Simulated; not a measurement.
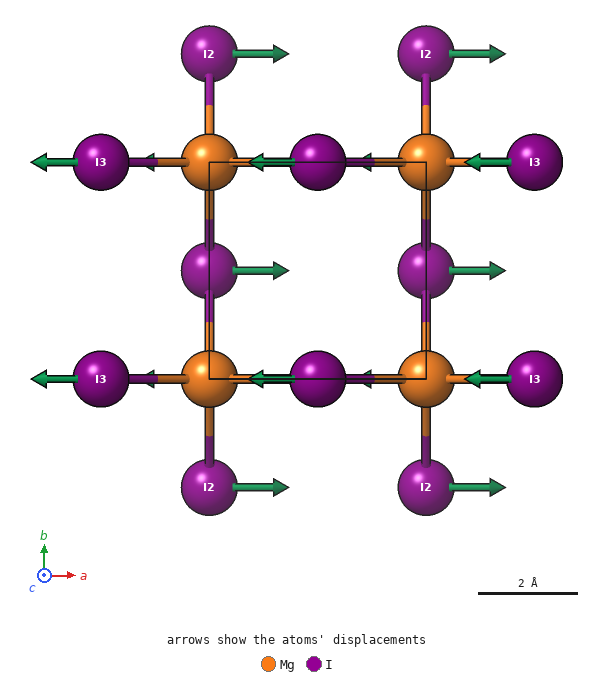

The lowest optical mode of solid MgI2 (a generated structure), space group P-4m2 (No. 115), at the zone centre. The green arrows are the displacements of the atoms (eigenvector over the root of the mass), of arbitrary overall length and sign. A ball-and-stick model of the cell of the calculation, seen along the c axis.

Theory: DFT PBE, scalar-relativistic, plane waves, PAW.

Input file:
```yaml
crystal:
  lattice:
    - [4.3991305171, 0.0, 0.0]
    - [0.0, 4.3991305171, 0.0]
    - [0.0, 0.0, 7.4490387052]
  atoms:
    - { symbol: Mg, position: [0.0, 0.0, 0.5] }
    - { symbol: I, position: [0.0, 0.5, 0.2740145485] }
    - { symbol: I, position: [0.5, 0.0, 0.7259854515] }
basis:
  ecutwfc: 420
kpoints:
  mp_grid: { grid: [6, 6, 4] }
hamiltonian:
  xc: pbe
scf:
  occupations: { method: fixed }
output:
  eigenvalues: true
phonons:
  method: dfpt
  dielectric: true
  rigid_motions: translations
  eigenvectors: true
  qmesh: [2, 2, 1]
  temperatures: { t_max: 1000, t_step: 100 }
  qpath:
    path:
      - [[0.0, 0.0, 0.0], [0.0, 0.5, 0.0], [0.5, 0.5, 0.0], [0.0, 0.0, 0.0], [0.0, 0.0, 0.5], [0.0, 0.5, 0.5], [0.5, 0.5, 0.5], [0.0, 0.0, 0.5]]
      - [[0.0, 0.5, 0.0], [0.0, 0.5, 0.5]]
      - [[0.5, 0.5, 0.0], [0.5, 0.5, 0.5]]
    npoints: 8
```

Run as
```bash
dft run input.yaml --threads 1 --pin off --max-ram 2048MiB --backend cpu --events-out ev --progress --plain --runs-dir out
```

Frequencies are those without the non-analytic (LO–TO) term.

Is the structure stable against all modes at this point?

Yes: this softest mode has a real frequency, and so have all others here. That speaks for this wave vector alone: the rest of the zone isn't judged here. This is the E mode (doubly degenerate; one member of the set is drawn) at 38 cm⁻¹, the lowest optical level, infrared- and Raman-active by symmetry. All motion is along a; the I–Mg bond lengths don't change to first order, so for these it is a bending, tilting or sliding motion; the kinetic energy is shared as I 93 %, Mg 7 %. Its infrared intensity is 0.17 (D/Å)²/amu for the set.

Run time: the PBE phonon run behind this needed 8.2 min of wall time on one thread of Arm Neoverse V1, with a peak memory of 1.3 GiB. The host was shared with other jobs. The program was a development build.
